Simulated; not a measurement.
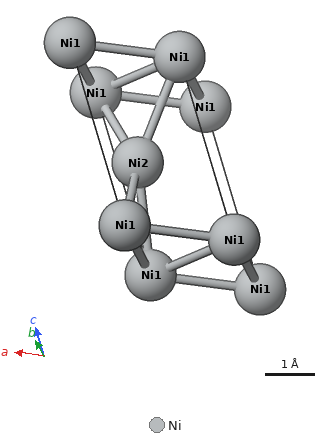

Figure 1. The structure as given in the input (ball-and-stick view of the reduced cell, seen at an oblique angle; atoms are numbered from 1 in the order of the input). Near neighbours in the crystal (not all of them lie inside the picture): Ni has 10 Ni at 2.35 to 2.41 Å.

## Ni: a changed input and its effect

System: Ni (2 atoms in the cell).
Method of run 1: DFT, RPBE, plane waves (420 eV) with PAW, scalar-relativistic, no spin polarisation.

Text and figures count atoms from 1; the logs count them from 0 in places.

**Input, run 1**
```yaml
crystal:
  lattice:
    - [-2.8497821976, 2.8500799356, 1.1776639891]
    - [2.8500799356, -2.8497821976, 1.1776639891]
    - [1.4847763147, 1.4847763147, -1.1771186814]
  atoms:
    - { symbol: Ni, position: [2.2853e-05, 0.999977147, 0.0] }
    - { symbol: Ni, position: [0.749977147, 0.250022853, 0.5] }
hamiltonian:
  xc: rpbe
  pseudopotentials:
    kind: paw
    paw:
      Ni: "pseudopotentials/Ni.paw"
basis:
  ecutwfc: 420
  fft_grid_basis: typed
kpoints:
  mp_grid: { grid: [25, 25, 23], shift: [0, 0, 0] }
magnetization:
  spin_polarized: false
scf:
  occupations: { method: fermi_dirac, width: 0.1 }
output:
  stress: true
```

Hardware: 2 threads of an Arm (aarch64) CPU, shared host.

**Output, shortened to warnings, some set-up lines, iterations and results (run 1)**
```
Basis set: ecut = 420 eV, 365 PW (Γ)
Symmetry: 4 space group operations
k-points: 3744 of 14375
Initial density: superposition of atomic densities (neutral atoms: chi_scale 0, normalization atom), corrected by the library's trained network
[...]
SCF iter   1: F=—  HF=-11689.070327 eV  |F-HF|=—  |Δ(HF+E_count)|=         —  Δρ=9.46e-3  dr2=7.20e-3  ethr=1.77e-3  ⟨swp⟩=4.7  Hψ=303580  notcnv=0
SCF iter   2: F=—  HF=-11689.069542 eV  |F-HF|=—  |Δ(HF+E_count)|=   7.85e-4  Δρ=2.84e-3  dr2=6.05e-4  ethr=2.00e-5  ⟨swp⟩=2.4  Hψ=180596  notcnv=0
SCF iter   3: F=—  HF=-11689.069628 eV  |F-HF|=—  |Δ(HF+E_count)|=   8.61e-5  Δρ=6.14e-4  dr2=1.91e-5  ethr=1.68e-6  ⟨swp⟩=2.6  Hψ=123661  notcnv=0
SCF iter   4: F=—  HF=-11689.069650 eV  |F-HF|=—  |Δ(HF+E_count)|=   2.17e-5  Δρ=1.47e-4  dr2=8.24e-7  ethr=5.32e-8  ⟨swp⟩=2.3  Hψ=130439  notcnv=0
SCF iter   5: F=-11689.069650 eV  HF=-11689.069650 eV  |F-HF|=1.90e-8  |Δ(HF+E_count)|=   1.23e-7  Δρ=3.56e-5  dr2=9.76e-8  ethr=2.29e-9  ⟨swp⟩=2.3  Hψ=134794  notcnv=0
SCF iter   6: F=-11689.069650 eV  HF=-11689.069650 eV  |F-HF|=2.24e-9  |Δ(HF+E_count)|=   5.84e-8  Δρ=5.68e-6  dr2=2.12e-9  ethr=2.71e-10  ⟨swp⟩=3.7  Hψ=361553  notcnv=0
SCF 1 converged in 6 iterations: F = -11689.069650 eV  dr2 = 2.12e-9
SCF converged after 6 iterations
Free energy (F): -11689.069650 eV
Harris-Foulkes:  -11689.069650 eV  (|F-HF|=2.24e-9)
Internal energy: -11688.914048 eV  (E = F + TS)
E sigma→0 (E₀):  -11688.991849 eV
Entropy (-TS):   -0.155602 eV (-77.801 meV/atom)
Fermi energy:    20.263016 eV
--- Per-component energies (eV) ---
  E_band       = -495.624502
  E_kinetic    = 568.469299
  E_local      = -6601.964596  (includes V_loc(G=0)·N_el)
  E_nonlocal   = 1270.511704
  E_hartree    = 2768.319162
  E_xc         = -171.420304
  E_vxc        = -220.968977  (∫ρ·V_xc dr)
  E_paw        = -3269.130001  (= ΣΔE_a)
  E_vpaw       = -1048.308877  (= ΣTr[D̂ρ^β])
  E_aug_tail   = 0.001150  (compensation charges beyond the density's cutoff)
  E_ewald      = -6253.611772
  E_core_change = -0.088691  (= ΣΔE_core)
  E_smearing   = -0.155602  (= −TS)
  E_closure    = -0.000000  (closes the sum)
  Σ components = -11689.069650   (vs F -11689.069650, Δ=0.00e0)
--- Stress (GPa, compression-positive) ---
       31.119421       0.393852      -0.027546
        0.393852      31.119421      -0.027546
       -0.027546      -0.027546      30.108350
  P = ⅓ Tr σ = 30.7824 GPa (307.824 kbar)
```

The input of run 2 differs as follows (lines with − go, lines with + come):
```diff
-    - [-2.8497821976, 2.8500799356, 1.1776639891]
-    - [2.8500799356, -2.8497821976, 1.1776639891]
-    - [1.4847763147, 1.4847763147, -1.1771186814]
+    - [-2.9336470085, 2.9339535085, 1.2123208719]
+    - [2.9339535085, -2.9336470085, 1.2123208719]
+    - [1.5284710521, 1.5284710521, -1.2117595166]
```

Predict how the results change.

With the same functional and potentials, run 2 lies 104.5 meV per atom lower. The pressure goes from 30.78 to 7.97 GPa. The volume per atom goes from 9.97 to 10.87 Å³. The number of SCF iterations is the same. The plane waves at Γ go from 365 to 415.

**Output, shortened to warnings, some set-up lines, iterations and results (run 2)**
```
Basis set: ecut = 420 eV, 415 PW (Γ)
Symmetry: 4 space group operations
k-points: 3744 of 14375
Initial density: superposition of atomic densities (neutral atoms: chi_scale 0, normalization atom), corrected by the library's trained network
[...]
SCF iter   1: F=—  HF=-11689.279393 eV  |F-HF|=—  |Δ(HF+E_count)|=         —  Δρ=8.86e-3  dr2=7.33e-3  ethr=1.77e-3  ⟨swp⟩=4.5  Hψ=299470  notcnv=0
SCF iter   2: F=—  HF=-11689.278593 eV  |F-HF|=—  |Δ(HF+E_count)|=   7.99e-4  Δρ=2.86e-3  dr2=7.20e-4  ethr=2.03e-5  ⟨swp⟩=2.6  Hψ=177842  notcnv=0
SCF iter   3: F=—  HF=-11689.278660 eV  |F-HF|=—  |Δ(HF+E_count)|=   6.71e-5  Δρ=5.63e-4  dr2=2.05e-5  ethr=2.00e-6  ⟨swp⟩=2.5  Hψ=122912  notcnv=0
SCF iter   4: F=—  HF=-11689.278677 eV  |F-HF|=—  |Δ(HF+E_count)|=   1.69e-5  Δρ=2.08e-4  dr2=1.76e-6  ethr=5.69e-8  ⟨swp⟩=2.4  Hψ=130204  notcnv=0
SCF iter   5: F=—  HF=-11689.278677 eV  |F-HF|=—  |Δ(HF+E_count)|=   4.38e-7  Δρ=3.36e-5  dr2=1.05e-7  ethr=4.88e-9  ⟨swp⟩=1.3  Hψ=84806  notcnv=0
SCF iter   6: F=-11689.278677 eV  HF=-11689.278677 eV  |F-HF|=5.04e-9  |Δ(HF+E_count)|=   8.04e-8  Δρ=7.26e-6  dr2=3.96e-9  ethr=2.78e-10  ⟨swp⟩=4.6  Hψ=312152  notcnv=0
SCF 1 converged in 6 iterations: F = -11689.278677 eV  dr2 = 3.96e-9
SCF converged after 6 iterations
Free energy (F): -11689.278677 eV
Harris-Foulkes:  -11689.278677 eV  (|F-HF|=5.04e-9)
Internal energy: -11689.109978 eV  (E = F + TS)
E sigma→0 (E₀):  -11689.194328 eV
Entropy (-TS):   -0.168698 eV (-84.349 meV/atom)
Fermi energy:    18.175283 eV
--- Per-component energies (eV) ---
  E_band       = -562.914814
  E_kinetic    = 564.681991
  E_local      = -6891.447613  (includes V_loc(G=0)·N_el)
  E_nonlocal   = 1272.145712
  E_hartree    = 2880.850396
  E_xc         = -169.598488
  E_vxc        = -218.455823  (∫ρ·V_xc dr)
  E_paw        = -3270.815971  (= ΣΔE_a)
  E_vpaw       = -1051.536219  (= ΣTr[D̂ρ^β])
  E_aug_tail   = 0.001085  (compensation charges beyond the density's cutoff)
  E_ewald      = -6074.838400
  E_core_change = -0.088691  (= ΣΔE_core)
  E_smearing   = -0.168698  (= −TS)
  E_closure    = 0.000000  (closes the sum)
  Σ components = -11689.278677   (vs F -11689.278677, Δ=0.00e0)
--- Stress (GPa, compression-positive) ---
        8.032335       0.102177      -0.021011
        0.102177       8.032335      -0.021011
       -0.021011      -0.021011       7.853334
  P = ⅓ Tr σ = 7.9727 GPa (79.727 kbar)
```

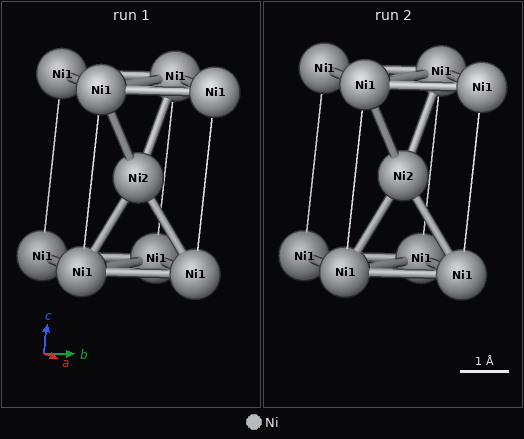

Figure 2. The two input geometries at one scale (ball-and-stick view of the reduced cell, seen slightly off an axis). No atom moves by more than 0.005 Å relative to the cell. The drawn cell changes as follows: a 2.355 → 2.425 Å (+2.9 %), b 2.407 → 2.478 Å (+2.9 %), c 4.199 → 4.323 Å (+2.9 %); the volume changes by +9.1 %. Among the contacts that change: Ni1–Ni1 2.407 → 2.478 Å, Ni1–Ni2 2.348 → 2.417 Å.

**The two runs side by side**

| quantity | run 1 | run 2 |
| --- | --- | --- |
| outcome | converged | converged |
| free energy per atom (eV) | −5844.5348 | −5844.6393 |
| energy per atom, smearing taken to zero (eV) | −5844.4959 | −5844.5972 |
| pressure (GPa) | 30.78 | 7.97 |
| volume per atom (Å³) | 9.97 | 10.87 |
| SCF iterations | 6 | 6 |
| irreducible k-points | 3744 | 3744 |
| plane waves at Γ | 365 | 415 |
| wall time (shared host) | 57 s | 56 s |

For both runs: The run has no spin polarisation, so a magnetic state may lie lower. For run 1: The cell is under a pressure of 31 GPa at this level, so it is not at its volume of zero pressure. For run 2: The cell is under a pressure of 8.0 GPa at this level, so it is not at its volume of zero pressure.
